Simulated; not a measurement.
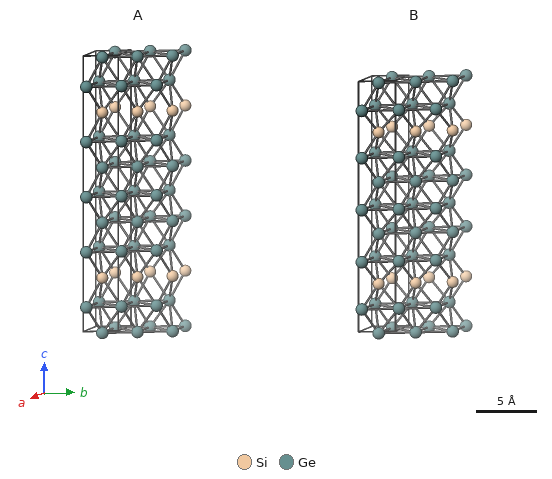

Two geometries of a crystal of SiGe$_{4}$ (a generated structure, set up in P-6m2) (coarse preliminary run), drawn at one scale. One is the start of a relaxation, the other its converged end. A ball-and-stick model of the cell of the calculation, repeated 2 × 3 × 1 with one cell outlined, seen slightly off an axis.

Theory: DFT PBE, scalar-relativistic, plane waves, PAW. Set-up: plane-wave cutoff 420 eV; k-point mesh 6 × 6 × 1; occupations gaussian; smearing width 0.1 eV; no spin polarisation; cell and atoms relaxed; force threshold 0.04 eV/Å; at most 70 steps.

### Which geometry has the lower energy?

Structure B is the relaxed one. After 5 accepted moves (7 points after the start) the energy has fallen by 55.0 meV per atom. Largest force component: 0.43 eV/Å at the start, 0.026 eV/Å at the end. Pressure: −0.03 GPa at the start and 0.01 GPa at the end. The line search rejected the trial step at point 5 of the run, counted from 0. The SCF was repeated once at an unchanged geometry on a basis and grid sized afresh for the cell, which shifted the energy by 0.2 meV per atom at most. The largest moves relative to the cell, 0.17 Å, are those of Ge atoms. Largest moves by element: Ge 0.17 Å, Si 0.05 Å. Cell: a = b 3.006 → 3.169 Å (+5.4 %), c 23.598 → 21.442 Å (−9.1 %). Volume +1.0 %. Near-neighbour distances that change, for instance: Ge–Si 2.929 → 2.720 Å, Ge–Ge 3.006 → 3.169 Å, Ge–Ge 2.929 → 2.865 Å, Ge–Ge 2.929 → 2.899 Å. Among the angles between lasting bonds that change: Ge–Ge–Ge 107.3° → 101.2°, Ge–Ge–Ge 61.7° → 67.2°, Ge–Ge–Ge 61.7° → 66.3°. The space group stays P-6m2 (No. 187). The run took 61 s on 1 thread of Intel(R) Xeon(R) Processor @ 2.70GHz (shared host), peak memory 0.48 GiB.
